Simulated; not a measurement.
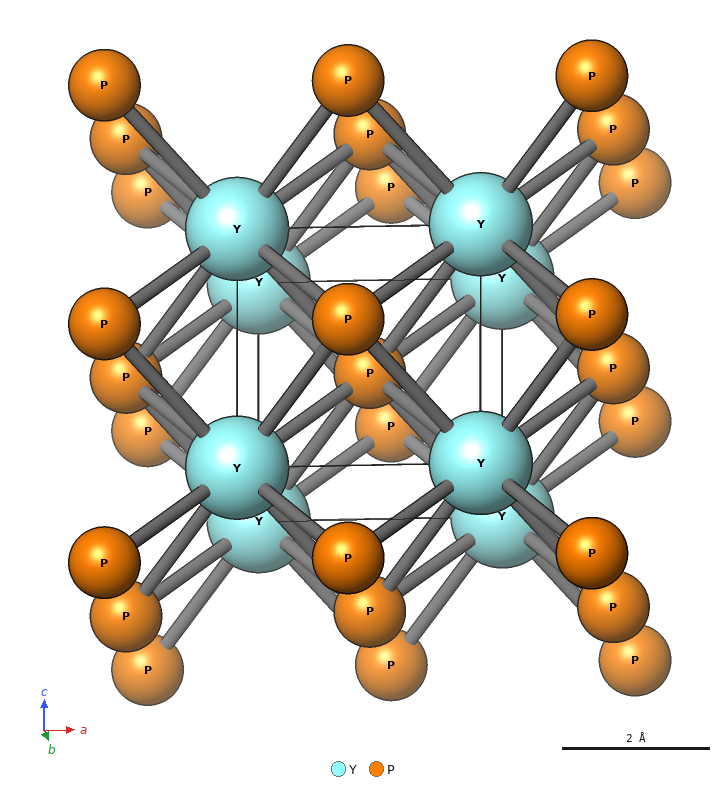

An orthographic ball-and-stick view of the structure, from a general direction. The conventional unit cell is outlined; an atom on or near a face, edge or corner is repeated at each equivalent position. A few atoms beyond the faces are included.

YP, space group Pm-3m (No. 221), a = 3.34 Å, b = 3.34 Å, c = 3.34 Å, α = 90.00°, β = 90.00°, γ = 90.00°.

Level of theory: DFT LDA, scalar-relativistic, plane waves, PAW. Settings were plane-wave cutoff 420 eV, Brillouin-zone sampling on a 12×12×12 mesh, Fermi-Dirac smearing of 0.15 eV, no spin polarisation.

**Is the electronic structure metallic or gapped?**

No gap: in this calculation bands cross the Fermi level.

**What is the pressure at this volume?**

The computed pressure is 5.5 GPa (compressed: it would expand).

Provenance: a structure type filled with these elements by a generator (whether the compound takes this form wasn't checked). Earlier steps of the study, as a rule a relaxation of our own, may have changed the cell and positions, so they can lie some per cent off the listed ones. It was run through an electronic-structure code as a DFT input.

At this level of theory the run's own cell isn't at rest (compressed, at 5 GPa), so its distances can differ from those at equilibrium, the more so the softer the solid.

Time and hardware: the LDA single point behind this (2 atoms in its input) took 2.7 s on one thread of Arm Neoverse V2, with a peak memory of 0.3 GiB. Command: `dft run input.yaml --threads 1 --pin off --max-ram 1228MiB --backend cpu --events-out ev --progress --plain --runs-dir out`. The host was shared with other jobs. The program was a development build.
